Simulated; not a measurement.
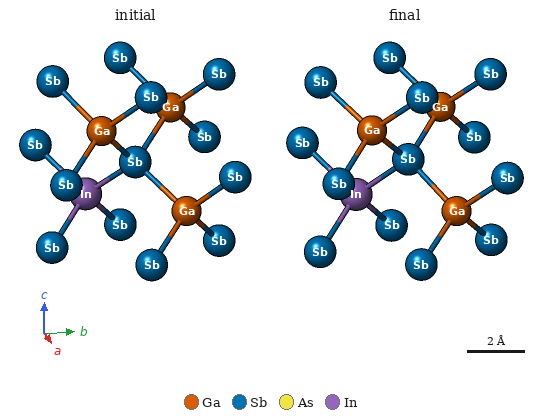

The structure of a crystal of Ga$_{30}$Sb$_{30}$As$_{2}$In$_{2}$ (a generated structure, set up in P1) before (left) and after (right) a relaxation, at one scale.

Style: ball-and-stick. Shown: the atoms within 5.0 Å of the atom that moves most (axes of the cell of the calculation (origin shifted)), slightly off an axis.

Level of theory: DFT, PBEsol, PAW, plane waves. Set-up: plane-wave cutoff 420 eV; k-point mesh 1 × 1 × 1; mesh shifted by (0.25, 0.25, 0.25); no spin polarisation; cell relaxed at fixed shape; force threshold 0.03 eV/Å; at most 80 steps.

Q: Describe what moved and what it gained.

A: The largest moves relative to the cell, 0.16 Å, are those of Sb atoms. Largest moves by element: Sb 0.16 Å, Ga 0.16 Å, In 0.16 Å, As 0.11 Å. Cell: a = b = c 12.224 → 12.216 Å (−0.1 %). Volume −0.2 %. Some distances before and after: In–Sb 2.615 → 2.774 Å, In–Sb 2.647 → 2.772 Å, In–Sb 2.687 → 2.775 Å, Ga–Sb 2.697 → 2.632 Å. Among the angles between lasting bonds that change: Ga–Sb–In 111.5° → 107.0°, Sb–Ga–Sb 108.0° → 111.9°, Ga–Sb–Ga 108.2° → 111.9°. The space group stays P1 (No. 1). The energy falls by 21.0 meV per atom in 6 geometry steps. Largest force component: 1.7 eV/Å at the start, 0.0043 eV/Å at the end. The pressure goes from 0.20 to 0.00 GPa. The run took 8.3 s on 1 × NVIDIA GB200 with 8 threads of Arm Neoverse-V2, peak memory 2.3 GiB.
